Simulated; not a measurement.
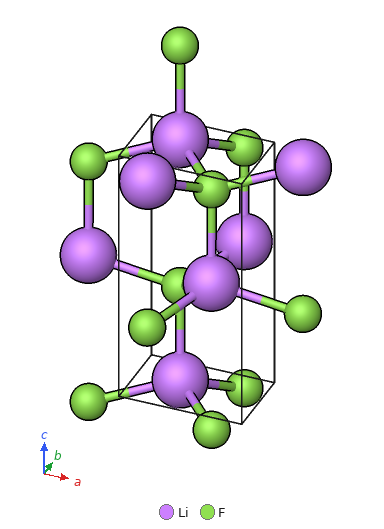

The crystal in a ball-and-stick representation, seen slightly off an axis. Lines trace the edges of the unit cell. The bonded neighbours beyond the faces are included.

LiF, a = 3.082 Å, b = 3.023 Å, c = 4.785 Å, α = 90.00°, β = 90.00°, γ = 118.11°. Strictly the space group is P2_1 (No. 4, within 0.01 Å). It is a distorted form of a primitive hexagonal structure, space group P6_3mc (No. 186) within 0.25 Å: wurtzite. Origin of the cell: a structure type filled with these elements by a generator (whether the compound takes this form wasn't checked). The cell was then strained or its atoms displaced on purpose. A calculation with the program used it as input.

This one geometry was computed with an electronic-structure code (DFT, plane waves, PAW) at three levels of theory: r2SCAN, HSE06 and PBE. It was relaxed with r2SCAN and then strained.

### Which level gives the highest pressure at this volume, and what does that say about its equilibrium volume?

Highest: PBE (3.0 GPa), which points to the largest equilibrium volume. Lowest, with the smallest volume: r2SCAN (0.0 GPa). Levels within 0.5 GPa of each other can't be told apart.

### How does the band gap change with the level of theory?

PBE: a gap of 7.85 eV, direct; r2SCAN: a gap of 8.58 eV, direct; HSE06: a gap of 10.03 eV, direct.

### Collect the results in a table.

| level | cutoff (eV) | k-mesh of the run's cell | gap (eV) | pressure (GPa) |
| --- | --- | --- | --- | --- |
| r2SCAN | 500 | 12×12×6 | 8.58 | 0.0 |
| HSE06 | 420 | 6×6×4 | 10.03 | 0.8 |
| PBE | 420 | 12×12×6 | 7.85 | 3.0 |

Gaps are taken on the k-mesh, the band path or extra points of each run.

Wall time of the runs with 4 atoms in the input: PBE single point, 4.1 s; r2SCAN single point, 7.5 s; HSE06 single point, 20 s. They ran on 4 threads (processor not recorded). Each time covers all that its run computed. The program was a development build.
